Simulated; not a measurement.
**Run report: ZrO2, geometry relaxation**

ZrO2 (Fm-3m, 3 atoms in the cell), computed with DFT, PBE, PAW with the program's default frozen-core files, scalar-relativistic, no spin polarisation.

The structure was built on a prototype by a generator; it need not be a known phase. It belongs to a series of runs on one base structure; here: fluorite relaxed under pressure, PAW files. Figures and captions count atoms from 1; the log counts them from 0 in places.

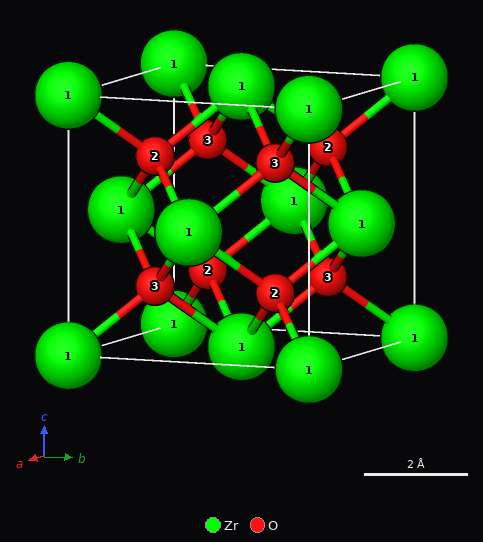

Fig. 1: The input geometry (ball-and-stick view of the cell 4 times as large as that of the calculation, set on its symmetry axes, seen slightly off an axis; atoms are numbered from 1 in the order of the input). An atom can appear more than once, as a periodic image. Near neighbours in the periodic cell (some may lie outside the picture): Zr has 8 O at 2.22 Å; O has 4 Zr at 2.22 Å.

### Key numbers

| quantity | value |
| --- | --- |
| outcome | converged |
| space group (tolerance 0.01 Å) | Fm-3m (225) |
| electrons treated | 24 |
| free energy | −5323.8202 eV |
| Fermi energy | 13.593 eV |
| gap on the k-point mesh | 3.35 eV |
| pressure | 0.01 GPa |
| final volume | 33.47 Å³ |
| largest force (length of the vector) at the end | under 0.001 eV/Å |
| final cell | a = 3.617 Å, b = 3.617 Å, c = 3.617 Å, α = 60.00°, β = 60.00°, γ = 60.00° |
| hardware | 2 threads of Intel Xeon @ 2.50GHz (Skylake/Cascade Lake), 189 GiB of memory available, shared host |
| wall time | 5.8 s (CPU time 10 s) |
| peak memory | 0.37 GiB |

### Input
```yaml
crystal:
  lattice:
    - [0.0, 2.5578777834, 2.5578777834]
    - [2.5578777834, 0.0, 2.5578777834]
    - [2.5578777834, 2.5578777834, 0.0]
  atoms:
    - { symbol: Zr, position: [0.0, 0.0, 0.0] }
    - { symbol: O, position: [0.25, 0.25, 0.25] }
    - { symbol: O, position: [0.75, 0.75, 0.75] }
kpoints:
  mp_grid: { grid: [11, 11, 11] }
scf:
  occupations: { method: fermi_dirac, width: 0.08 }
hamiltonian:
  xc: pbe
  pseudopotentials: { kind: paw }
output:
  forces: true
  stress: true
  eigenvalues: true
  write_density: true
  write_potential: true
  elf: true
  volumetric_format: npy
relax:
  f_tol: 0.005
  max_steps: 40
  cell: { p_target: 0.015, stress_tol: 0.03 }
```

Launch command:
```bash
dft run input.yaml --threads 2 --pin off --max-ram 5120MiB --backend cpu --events-out ev --progress --plain --runs-dir out
```

### What the program printed
```
Engine: dft, x86_64-unknown-linux-gnu
Pseudopotentials: kind: paw
Pseudopotential: Zr, paw, valence charge 12, recommended cutoff 420 eV (normal), Zr.paw
Pseudopotential: O, paw, valence charge 6, recommended cutoff 420 eV (normal), O.paw
Functional definition: PBE
  parameter kappa = 0.804
  parameter beta = 0.06672455060314922
  exchange = pbe_x(kappa = kappa, mu = beta*pi^2/3)
  correlation = pbe_c(beta = beta)
Crystal: 3 atoms, lattice volume = 33.471 Å³
Basis set: ecut = 420 eV, 645 PW (Γ), exchange–correlation on 50×50×50 points (8 copies of the dense FFT grid, shifted against one another)
Bands: 16, of which v1, the nominal top of the filled ones, is band 12 counted from 1 (11 counted from 0)
Symmetry: 48 space group operations
Space group: Fm-3m (ITA 225), of the structure as read, at distance tolerance 3.2e-5 Å
k-points: 56 of 1331
Non-local potential: Zr, projectors of the file, l = 0: 3, l = 1: 2, l = 2: 2, l = 3: 2
Non-local potential: O, projectors of the file, l = 0: 2, l = 1: 2, l = 2: 1
PAW form: soft (Blöchl's): semilocal exchange-correlation on the pseudo side does not see the compensation charge
PAW one-centre angular grid: Zr, 590 points (default); XC on 64 Gauss nodes
PAW one-centre angular grid: O, 110 points (default); XC on 64 Gauss nodes
Initial density: superposition of atomic densities (neutral atoms: chi_scale 0, normalization atom), corrected by the library's trained network
Initial wavefunctions: pseudopotential atomic-orbital guess
Functional: x = pbe(κ = 0.804, μ = 0.2195149727645171), c = pbe(β = 0.06672455060314922)
SCF iter   1: F=—  HF=-5323.820339 eV  |F-HF|=—  |Δ(HF+E_count)|=         —  Δρ=2.19e-3  dr2=1.13e-3  ethr=1.77e-3  ⟨swp⟩=5.3  Hψ=4069  notcnv=0
preconditioner: auto → none  [insulator: Δε(μ)=3.382 eV  Ē_g=17.155 eV  σ=0.080 eV  W_gap=1.00  n_scr=14 (ndim 8)  ℏωp=30.1 eV  f_vac=0.025  D(μ)=0.00/eV (n_scr^D=0)  ε∞_Penn≈4.1]
SCF iter   2: F=—  HF=-5323.820220 eV  |F-HF|=—  |Δ(HF+E_count)|=   1.20e-4  Δρ=1.54e-3  dr2=6.42e-4  ethr=4.72e-6  ⟨swp⟩=2.0  Hψ=2009  notcnv=0
SCF iter   3: F=—  HF=-5323.820089 eV  |F-HF|=—  |Δ(HF+E_count)|=   1.31e-4  Δρ=5.72e-4  dr2=1.83e-5  ethr=2.67e-6  ⟨swp⟩=2.0  Hψ=1222  notcnv=0
SCF iter   4: F=—  HF=-5323.820241 eV  |F-HF|=—  |Δ(HF+E_count)|=   1.52e-4  Δρ=1.66e-4  dr2=1.63e-6  ethr=7.61e-8  ⟨swp⟩=2.0  Hψ=1361  notcnv=0
iter 5 did not close the SCF: its close was put off for the readings that it lacked (scf_convergence_deferred on its scf_iter line)
SCF iter   5: F=-5323.820249 eV  HF=-5323.820249 eV  |F-HF|=5.34e-8  |Δ(HF+E_count)|=   7.52e-6  Δρ=1.31e-5  dr2=1.69e-8  ethr=6.80e-9  ⟨swp⟩=2.0  Hψ=1566  notcnv=0
SCF iter   6: F=-5323.820249 eV  HF=-5323.820249 eV  |F-HF|=4.82e-10  |Δ(HF+E_count)|=   6.25e-8  Δρ=2.13e-6  dr2=9.97e-10  ethr=7.03e-11  ⟨swp⟩=5.8  Hψ=5274  notcnv=0
SCF 1 converged in 6 iterations: F = -5323.820249 eV  dr2 = 9.97e-10
  greatest PAW one-centre occupation: 0.995 electrons in one spin orbital (limit 2), on the Zr atom at site 0 (counted from 0), in its partial waves of l = 0
relax step   1: F+E_penalty+E_count = -5323.82024865 eV  Δ(F+E_penalty+E_count) = +0.000e0 eV  max|allowed force component| = 2.891e-18 eV/Å  Δτ_max = 0.0000 Å  P = +0.015 GPa  Ω = 33.471 Å³  (6 SCF iters, dr2 threshold 1.00e-7 eV, accepted)
Initial density: handed on by an earlier stage of this run
Initial wavefunctions: pseudopotential atomic-orbital guess (no wavefunctions were taken with the density)
iter 1 solved again at ethr=3.83e-8 eV; its pass at ethr=3.10e-3 eV (dr2=9.19e-6 eV) is discarded
SCF iter   1: F=—  HF=-5323.820139 eV  |F-HF|=—  |Δ(HF+E_count)|=         —  Δρ=4.47e-6  dr2=3.71e-9  ethr=3.83e-8  ⟨swp⟩=3.4  Hψ=6895  notcnv=0
preconditioner: auto → none  [insulator: Δε(μ)=3.349 eV  Ē_g=17.141 eV  σ=0.080 eV  W_gap=1.00  n_scr=14 (ndim 8)  ℏωp=30.1 eV  f_vac=0.025  D(μ)=0.00/eV (n_scr^D=0)  ε∞_Penn≈4.1]
SCF iter   2: F=—  HF=-5323.820249 eV  |F-HF|=—  |Δ(HF+E_count)|=   1.10e-4  Δρ=6.90e-6  dr2=1.46e-8  ethr=1.54e-11  ⟨swp⟩=3.0  Hψ=2234  notcnv=0
SCF iter   3: F=—  HF=-5323.820249 eV  |F-HF|=—  |Δ(HF+E_count)|=   2.67e-9  Δρ=3.12e-6  dr2=2.49e-9  ethr=1.54e-11  ⟨swp⟩=2.0  Hψ=1265  notcnv=0
SCF iter   4: F=—  HF=-5323.820249 eV  |F-HF|=—  |Δ(HF+E_count)|=  2.00e-11  Δρ=1.75e-6  dr2=6.81e-10  ethr=1.04e-11  ⟨swp⟩=1.4  Hψ=916  notcnv=0
SCF iter   5: F=—  HF=-5323.820249 eV  |F-HF|=—  |Δ(HF+E_count)|=  1.40e-10  Δρ=7.32e-7  dr2=1.27e-10  ethr=2.84e-12  ⟨swp⟩=1.9  Hψ=1050  notcnv=0
SCF iter   6: F=—  HF=-5323.820249 eV  |F-HF|=—  |Δ(HF+E_count)|=  1.82e-11  Δρ=3.28e-7  dr2=2.34e-11  ethr=1.00e-12  ⟨swp⟩=1.0  Hψ=896  notcnv=0
SCF iter   7: F=-5323.820249 eV  HF=-5323.820249 eV  |F-HF|=1.82e-12  |Δ(HF+E_count)|=  3.64e-12  Δρ=6.10e-8  dr2=9.93e-13  ethr=1.00e-12  ⟨swp⟩=5.1  Hψ=3466  notcnv=0
SCF 2 converged in 7 iterations: F = -5323.820249 eV  dr2 = 9.93e-13
relax step   2: F+E_penalty+E_count = -5323.82024865 eV  Δ(F+E_penalty+E_count) = -5.439e-10 eV  max|allowed force component| = 4.626e-18 eV/Å  Δτ_max = 0.0000 Å  P = +0.015 GPa  Ω = 33.471 Å³  stress off target by 4.83e-5 GPa  SCF on the basis re-selected at this cell (its energy is not comparable with the rows above)  (7 SCF iters)
```

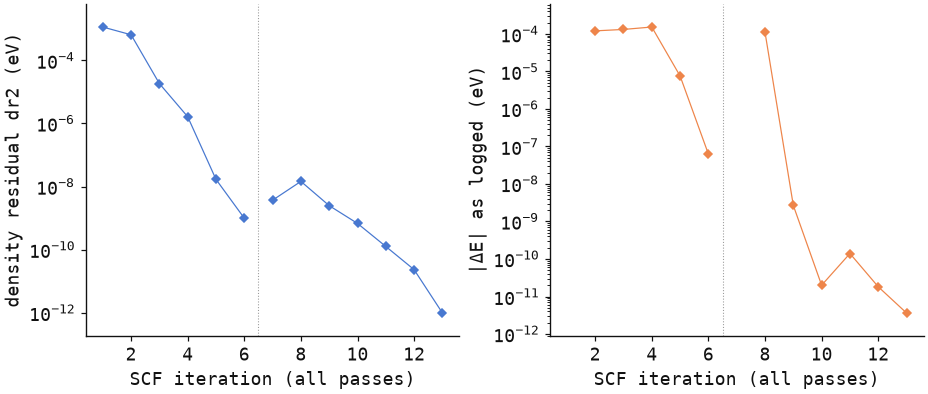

Fig. 2: Convergence of the self-consistent field: density residual dr2 and size of the energy change against the SCF iteration. The dotted lines part the SCF passes of the relaxation: geometry steps, rejected trials and re-solves on a re-selected basis. The passes take 6 and 7 iterations.

```
basis re-selected at this cell: Δ(F+E_penalty+E_count) = -5.439e-10 eV, ΔP = +0.000 GPa vs the last step (what re-selecting the basis moved, of the pressure what is left beyond the Pulay correction that the steps carried, after the strain that the cell walked since its last selection, with what the two solves' SCF thresholds leave and, on support functions, any second-order correction that the steps lacked; it is no measure of the basis error at this ecutwfc). This SCF's stress stands 4.83e-5 GPa from its target on what of the cell is left free (relax.cell.stress_tol is 3.00e-2 GPa) and its largest allowed force component is 4.63e-18 eV/Å (relax.f_tol is 5.00e-3 eV/Å): within both
SCF converged after 7 iterations
Free energy (F): -5323.820249 eV
Harris-Foulkes:  -5323.820249 eV  (|F-HF|=1.82e-12)
Internal energy: -5323.820249 eV  (E = F + TS)
E sigma→0 (E₀):  -5323.820249 eV
Fermi energy:    13.593211 eV
--- Per-component energies (eV) ---
  E_band       = -66.636196
  E_kinetic    = 686.597737
  E_local      = -1151.640192  (includes V_loc(G=0)·N_el)
  E_nonlocal   = 171.100594
  E_hartree    = 379.842290
  E_xc         = -311.770817
  E_vxc        = -382.582004  (∫ρ·V_xc dr)
  E_paw        = -3268.712042  (= ΣΔE_a)
  E_vpaw       = -149.801890  (= ΣTr[D̂ρ^β])
  E_aug_tail   = 0.004985  (compensation charges beyond the density's cutoff)
  E_ewald      = -1829.242804
  E_smearing   = -0.000000  (= −TS)
  E_closure    = -0.000000  (closes the sum)
  Σ components = -5323.820249   (vs F -5323.820249, Δ=0.00e0)
--- Forces (eV/Å), atoms counted from 1 ---
  atom   1  Zr    -0.00000000     0.00000000     0.00000000
  atom   2  O      0.00000000     0.00000000    -0.00000000
  atom   3  O     -0.00000000     0.00000000     0.00000000
  max |Σ_I F_I| component: 7.52e-18 eV/Å
--- Stress (GPa, compression-positive) ---
        0.014952       0.000000      -0.000000
        0.000000       0.014952      -0.000000
       -0.000000      -0.000000       0.014952
  P = ⅓ Tr σ = 0.0150 GPa (0.150 kbar)
--- Band table (eV; the first three rows and the last of 56) ---
  k-point 0: bands = ["-36.2461", "-14.0631", "-14.0631", "-14.0631", "-6.2179", "-3.7130", "6.7635", "6.7635", "6.7635", "11.3798", "11.3798", "11.3798", "15.2248", "15.2248", "18.3750", "21.0890"]
  k-point 1: bands = ["-36.2427", "-14.1197", "-14.0684", "-14.0684", "-6.1043", "-3.7968", "6.8431", "6.8431", "6.9842", "11.1754", "11.2255", "11.2255", "15.3833", "15.3833", "18.6584", "20.7835"]
  k-point 2: bands = ["-36.2335", "-14.2657", "-14.0824", "-14.0824", "-5.8125", "-3.9945", "7.0600", "7.0600", "7.5707", "10.6915", "10.8830", "10.8830", "15.7071", "15.7071", "18.9761", "20.4664"]
  k-point 55: bands = ["-36.1890", "-14.5297", "-14.4691", "-14.2221", "-4.5835", "-4.4699", "7.0947", "7.5174", "9.4226", "9.5834", "10.6150", "11.6374", "16.1937", "16.4439", "18.0309", "18.1885"]
--- Relaxed structure (1 steps of the walk, 1 accepted, 1 SCFs on fresh bases) ---
  F+E_penalty+E_count = -5323.82024865 eV   max|allowed force component| = 4.626e-18 eV/Å   (the final SCF, on the basis selected at the relaxed cell)
  cell:  # Å, volume = 33.4711 Å³
    - [0.0, 2.5578777834, 2.5578777834]
    - [2.5578777834, 0.0, 2.5578777834]
    - [2.5578777834, 2.5578777834, 0.0]
  atoms:
    - { symbol: Zr, position: [0.0, 0.0, 0.0] }
    - { symbol: O, position: [0.25, 0.25, 0.25] }
    - { symbol: O, position: [0.75, 0.75, 0.75] }
```

### File rho_z.tsv
```
# z_ang	rho[e/angstrom^3]
# format = dft-planar-average/11
# lattice	0.000000000	2.557877783	2.557877783
# lattice	2.557877783	0.000000000	2.557877783
# lattice	2.557877783	2.557877783	0.000000000
# sites	3
# site	40	0.000000000	0.000000000	0.000000000
# site	8	1.278938892	1.278938892	1.278938892
# site	8	3.836816675	3.836816675	3.836816675
0.000000	9.257770e-1
0.144695	9.344361e-1
0.289391	9.550798e-1
0.434086	9.721494e-1
0.578782	9.665418e-1
0.723477	9.273607e-1
0.868173	8.554087e-1
1.012868	7.569190e-1
1.157563	6.388656e-1
1.302259	5.120862e-1
1.446954	3.961228e-1
1.591650	3.128695e-1
1.736345	2.722408e-1
1.881040	2.722408e-1
2.025736	3.128695e-1
2.170431	3.961228e-1
2.315127	5.120862e-1
2.459822	6.388656e-1
2.604518	7.569190e-1
2.749213	8.554087e-1
2.893908	9.273607e-1
3.038604	9.665418e-1
3.183299	9.721494e-1
3.327995	9.550798e-1
3.472690	9.344361e-1
```

### File v_z.tsv
```
# z_ang	v_es[eV]	v_tot[eV]
# format = dft-planar-average/11
# xc	pbe
# density_cutoff_ev	1680
# datasets	Zr=:simpson_from_first_knot:soft	O=:simpson_from_first_knot:soft
# lattice	0.000000000	2.557877783	2.557877783
# lattice	2.557877783	0.000000000	2.557877783
# lattice	2.557877783	2.557877783	0.000000000
# sites	3
# site	40	0.000000000	0.000000000	0.000000000
# site	8	1.278938892	1.278938892	1.278938892
# site	8	3.836816675	3.836816675	3.836816675
0.000000	-1.052741e0	-1.477342e1
0.144695	-1.203756e0	-1.493480e1
0.289391	-1.237219e0	-1.490815e1
0.434086	-7.568399e-1	-1.423524e1
0.578782	2.677363e-1	-1.285401e1
0.723477	1.755806e0	-1.081585e1
0.868173	3.617504e0	-8.319017e0
1.012868	5.665604e0	-5.551814e0
1.157563	7.752430e0	-2.757038e0
1.302259	9.787180e0	-2.641188e-1
1.446954	1.168700e1	2.005985e0
1.591650	1.334828e1	4.056435e0
1.736345	1.448679e1	5.381942e0
1.881040	1.448679e1	5.381942e0
2.025736	1.334828e1	4.056435e0
2.170431	1.168700e1	2.005985e0
2.315127	9.787180e0	-2.641188e-1
2.459822	7.752430e0	-2.757038e0
2.604518	5.665604e0	-5.551814e0
2.749213	3.617504e0	-8.319017e0
2.893908	1.755806e0	-1.081585e1
3.038604	2.677363e-1	-1.285401e1
3.183299	-7.568399e-1	-1.423524e1
3.327995	-1.237219e0	-1.490815e1
3.472690	-1.203756e0	-1.493480e1
```

### Trajectory as extended XYZ (Å, eV, eV/Å), 2 frames, from step=1 to step=2
```
3
Lattice="0.0000 2.5579 2.5579 2.5579 0.0000 2.5579 2.5579 2.5579 0.0000" Properties=species:S:1:pos:R:3:forces:R:3 step=1 energy=-5323.82025 pressure_GPa=0.01
Zr    0.0000    0.0000    0.0000    0.0000   0.0000   0.0000
O     1.2789    1.2789    1.2789    0.0000   0.0000   0.0000
O     3.8368    3.8368    3.8368    0.0000   0.0000   0.0000
3
Lattice="0.0000 2.5579 2.5579 2.5579 0.0000 2.5579 2.5579 2.5579 0.0000" Properties=species:S:1:pos:R:3:forces:R:3 step=2 energy=-5323.82025 pressure_GPa=0.01
Zr    0.0000    0.0000    0.0000    0.0000   0.0000   0.0000
O     1.2789    1.2789    1.2789    0.0000   0.0000   0.0000
O     3.8368    3.8368    3.8368    0.0000   0.0000   0.0000
```

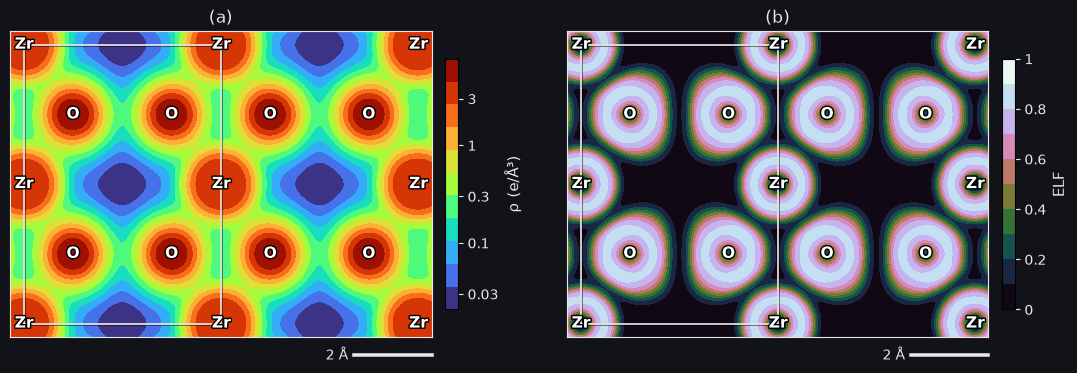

Fig. 3: (a) valence electron density; (b) electron localisation function on the (101) plane of the conventional cell. The section cuts through Zr and O sites. Zr–O (2.22 Å): ρ at the midpoint is about 0.51 e/Å³; the ELF peaks at about 0.85 in the valence shell of O, 0.6 Å from its nucleus, and drops to about 0.20 between the two atoms. Away from the nuclei the density in this plane falls to 0.02 e/Å³ at its lowest. The strong features right at Zr lie inside the PAW spheres (semicore, d or f shells) and say nothing about bonding. The plotted fields are those of the smooth pseudo-waves, so they aren't physical inside the PAW spheres.

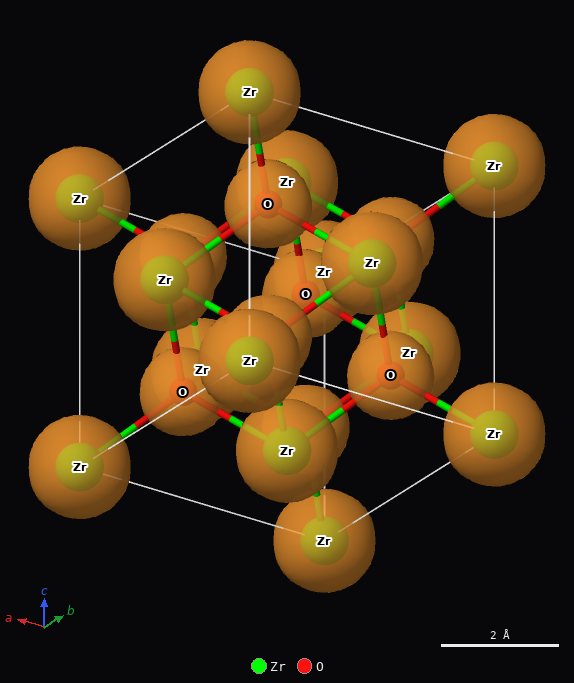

Fig. 4: Isosurface of the valence pseudo-density at 1 e/Å³ (orange), seen at an oblique angle. Sticks mark near contacts. The outline is the cell set on symmetry axes. At this value the density breaks into separate islands; it holds about 65 % of the electrons treated as valence (semicore included). It is pinched off along the Zr–O (2.22 Å) contacts. On the grid the lowest density along these lines, outside the cores, is 0.51 e/Å³ (Zr–O, 2.22 Å).

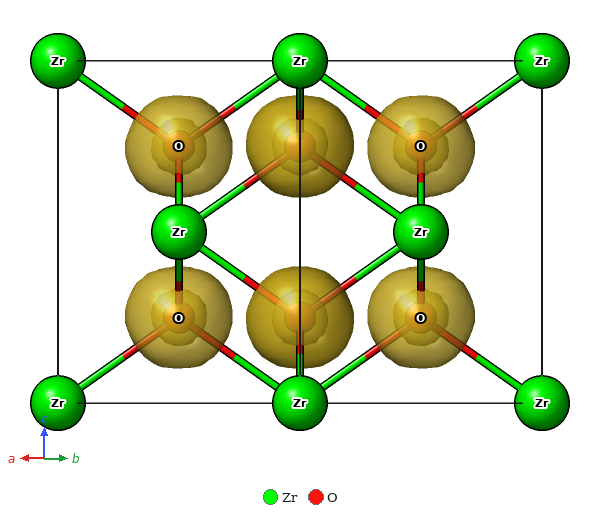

Fig. 5: Isosurface of the electron localisation function at 0.75 (yellow), seen along [110]. Only the valence region is drawn (cores and ρ < 0.01 e/Å³ removed). Sticks mark near contacts. The outline is the cell set on symmetry axes. Values along some short contacts: Zr–O (2.22 Å): the ELF peaks at about 0.85 in the valence shell of O, 0.6 Å from its nucleus, and drops to about 0.20 between the two atoms.
